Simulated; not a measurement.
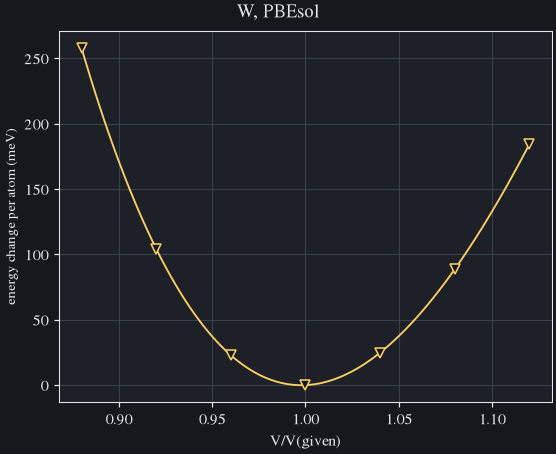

The picture above shows the energy change per atom against V/V(given) for W, space group Fm-3m (No. 225).

The given structure:
```
CELL_PARAMETERS angstrom
0.00000 1.99967 1.99967
1.99967 0.00000 1.99967
1.99967 1.99967 0.00000
ATOMIC_POSITIONS crystal
W 0.00000 0.00000 0.00000
```

Method: plane-wave DFT, scalar-relativistic PAW made under PBE with cores redone for the functional, no dispersion; the given relaxed cell is scaled uniformly, energy at zero smearing counts from the unscaled cell, pressure at the given Fermi-Dirac smearing is positive in compression. Level: PBEsol, no spin polarisation.

```json
{"setting": "wave cutoff", "value": "420 eV"}
{"setting": "smearing width", "value": "0.1 eV"}
{"setting": "k mesh", "value": "15×15×15"}
```

V(given) is 15.99 Å³/atom.

From this curve and the settings, what does the calculation give for the pressure at the same points?

The pressure falls from 49.15 GPa at V/V(given) 0.88 to −27.21 GPa at 1.12, and changes sign near 1.00.

```csv
V/V(given),pressure (GPa)
0.88,49.15
0.92,29.13
0.96,12.91
1.00,-0.32
1.04,-11.16
1.08,-20.01
1.12,-27.21
```

Time and hardware: 7 timed runs behind this (PBEsol equation of state) took 0.81 to 0.92 s of wall time each (median 0.82 s), on 2 threads (processor not recorded). The program was a development build.
